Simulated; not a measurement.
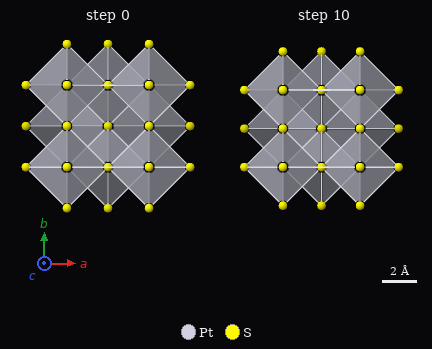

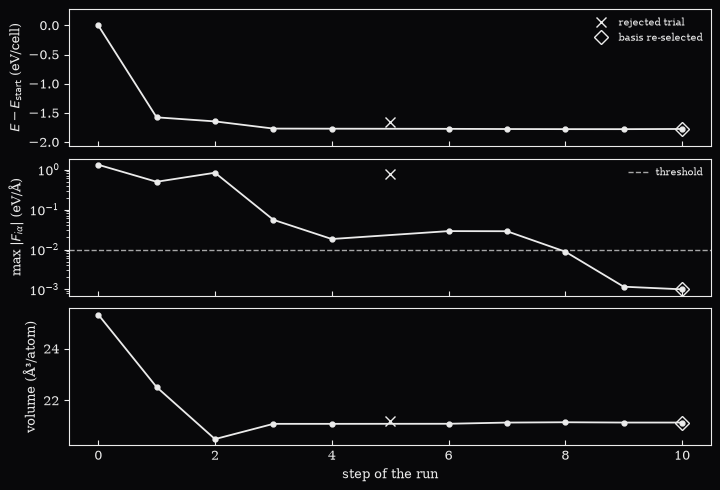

First and last geometry of a relaxation of a crystal of PtS$_{2}$ (built on the anatase type), with the history of the run. A polyhedral model of the conventional cell (2 times the calculation's cell), seen along the c axis. Lengths and directions refer to the drawn axes.

Method: DFT, PBEsol, plane waves, PAW. Set-up: plane-wave cutoff 420 eV; k-point mesh 6 × 6 × 6; occupations fermi dirac; smearing width 0.03 eV; no spin polarisation; cell and atoms relaxed; force threshold 0.01 eV/Å; at most 120 steps.

**What do the curves and the structures tell?**

It converged. The largest moves relative to the cell, 0.12 Å, are those of S atoms. Pt stays in place. The drawn cell changes as follows: a = b 4.947 → 4.647 Å (−6.1 %), c 12.416 → 11.752 Å (−5.4 %); the volume changes by −16.5 %. Near-neighbour distances that change, for instance: S–S 3.220 → 2.886 Å, Pt–S 2.583 → 2.325 Å, Pt–S 2.528 → 2.403 Å. Bond angles that change, for instance: Pt–S–Pt 156.2° → 150.4°, S–Pt–S 156.2° → 150.4°, Pt–S–Pt 101.9° → 104.8°. The space group stays I4_1/amd (No. 141). The energy falls by 1.776 eV per cell of the calculation in 8 accepted moves (10 points after the start). Largest force component: 1.3 eV/Å at the start, 0.001 eV/Å at the end. Pressure: −14.54 GPa at the start and 0.01 GPa at the end. The line search rejected the trial step at point 5 of the run, counted from 0. The SCF was repeated once at an unchanged geometry on a basis and grid sized afresh for the cell, which shifted the energy by 3.2 meV per cell of the calculation at most. The run took 50 s on 2 threads of Arm Neoverse V1, with other jobs on the host, peak memory 0.48 GiB.

```
step  E − E(0), meV/atom  largest force component, eV/Å  pressure, GPa  volume, Å³/atom                      note
   0                0.00                         1.3237         -14.54           25.318                          
   1             -262.68                         0.4967          -6.56           22.516                          
   2             -274.34                         0.8362           5.19           20.506                          
   3             -294.82                         0.0555          -0.26           21.095                          
   4             -295.14                         0.0183          -0.09           21.095                          
   5             -275.91                         0.7683           2.35           21.189                  rejected
   6             -295.57                         0.0289          -0.07           21.098                          
   7             -296.09                         0.0287           0.20           21.144                          
   8             -296.38                         0.0088          -0.12           21.156                          
   9             -296.45                         0.0012           0.00           21.145                          
  10             -295.92                         0.0010           0.01           21.145  same geometry, new basis
```
